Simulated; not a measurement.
Consider SbAs.

Input

```
crystal:
  lattice:
    - [0.0, 3.2869, 3.2869]
    - [3.2869, 0.0, 3.2869]
    - [3.2869, 3.2869, 0.0]
  atoms:
    - { symbol: Sb, position: [0.0, 0.0, 0.0] }
    - { symbol: As, position: [0.25, 0.25, 0.25] }
basis:
  ecutwfc: 420
kpoints:
  mp_grid: { grid: [12, 12, 12] }
hamiltonian:
  xc: pbe
scf:
  occupations: { method: fermi_dirac, width: 0.15 }
output:
  forces: true
  stress: true
  eigenvalues: true
  write_density: true
  write_potential: true
  elf: true
  volumetric_format: npy
```

Command:

```sh
dft run input.yaml --threads 1 --pin off --max-ram 1228MiB --backend cpu --events-out ev --progress --plain --runs-dir out
```

Below, planes, directions and counts refer to the conventional cell (a = 6.57 Å, b = 6.57 Å, c = 6.57 Å, α = 90.00°, β = 90.00°, γ = 90.00°).

Space group F-43m; a generated structure, not necessarily the stable one; changed on purpose from its base cell (volume × 1.028 of the coarse rest volume).

Method: DFT PBE, scalar-relativistic, plane waves, PAW.

Question: What will maps of the valence pseudo-density and electron localisation function show?

Answer: Sb–As (2.85 Å): ρ at the midpoint is about 0.33 e/Å³; the ELF is about 0.60 at the midpoint.

Question: Does the calculation give a band gap?

Answer: It has no gap at the Fermi level in this calculation.

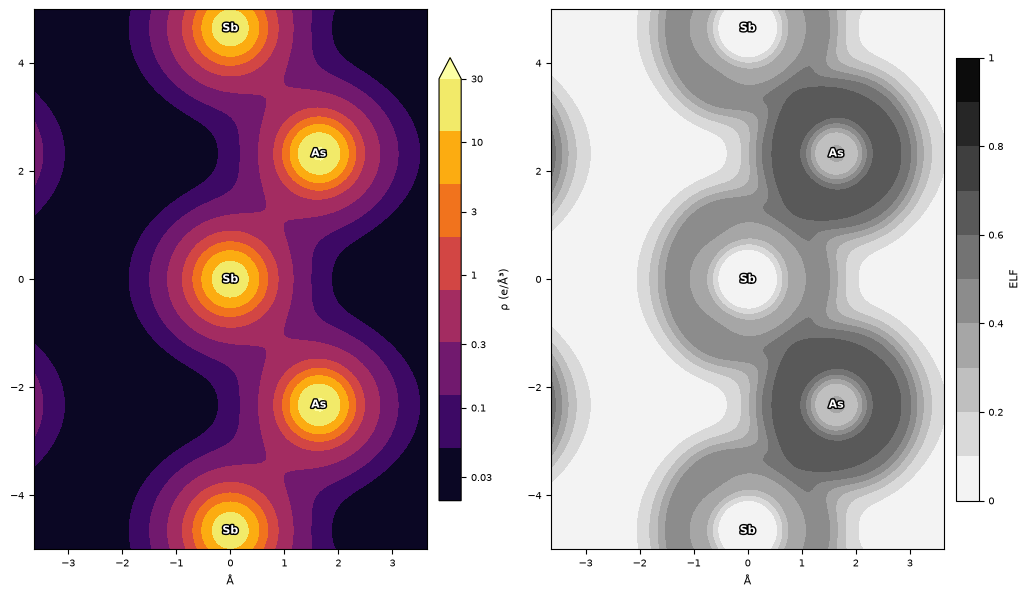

Computed valence pseudo-density and electron localisation function on the (101) plane of the conventional cell, in this order. 

The density is the valence pseudo-density of a PAW calculation; it isn't the true density close to the nuclei.

Timing: the PBE single point behind this (2 atoms in its input) took 12 s (wall time) on one thread of Arm Neoverse V2, with a peak memory of 0.39 GiB. The host was shared, and the program was a development build.
